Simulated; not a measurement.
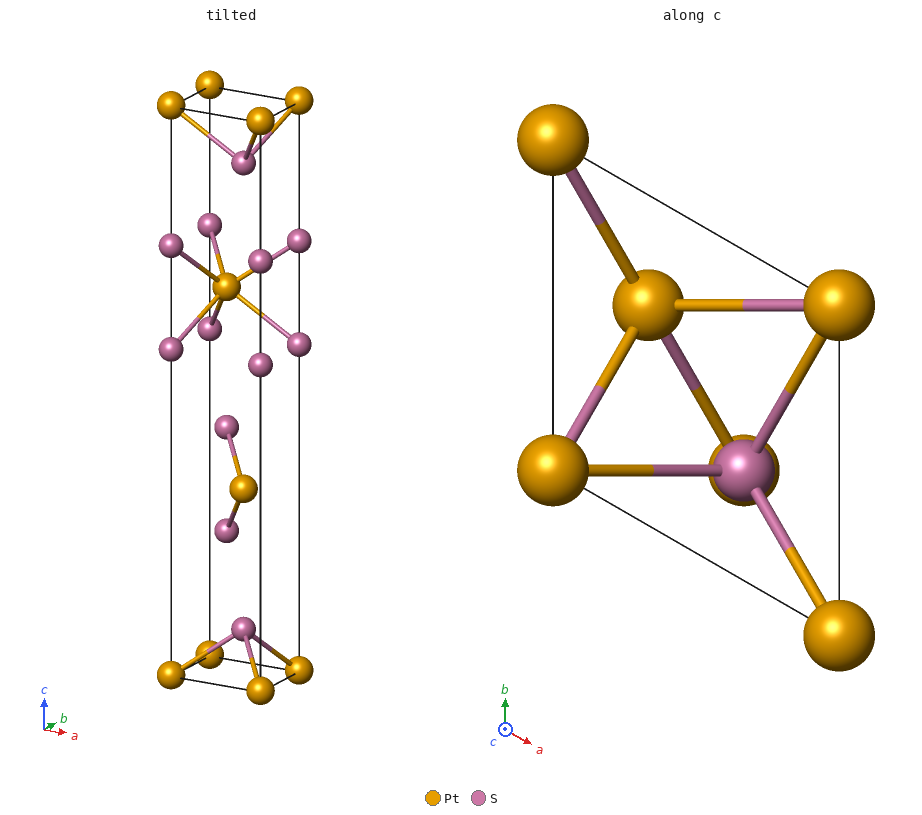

Structure drawing (ball-and-stick), viewed slightly off an axis and along the c axis. Lines trace the edges of the conventional unit cell.

PtS₂, space group R3m (No. 160), a = 3.48 Å, b = 3.48 Å, c = 15.29 Å, α = 90.00°, β = 90.00°, γ = 120.00°.

Calculation details: DFT, PBE, plane waves, PAW; an energy cutoff of 420 eV, k-points about 0.27 Å⁻¹ apart, Fermi-Dirac smearing of 0.02 eV, no spin polarisation.

Question: Classify it as metallic or gapped, with the value.

Answer: No gap: in this calculation bands cross the Fermi level.

Question: Which way would the volume go on relaxing?

Answer: The computed pressure is 3.3 GPa (compressed: it would expand).

The structure comes from a structure type filled with these elements by a generator (whether the compound takes this form wasn't checked). Earlier steps of the study, as a rule a relaxation of our own, may have changed the cell and positions, so they can lie some per cent off the listed ones. It was run through an electronic-structure code as a DFT input.

The PBE band structure behind this (3 atoms in its input) took 5.1 s of wall time on 2 threads of Arm Neoverse V2, with a peak memory of 0.37 GiB. The host was shared, so the time is rough. The program was a development build.
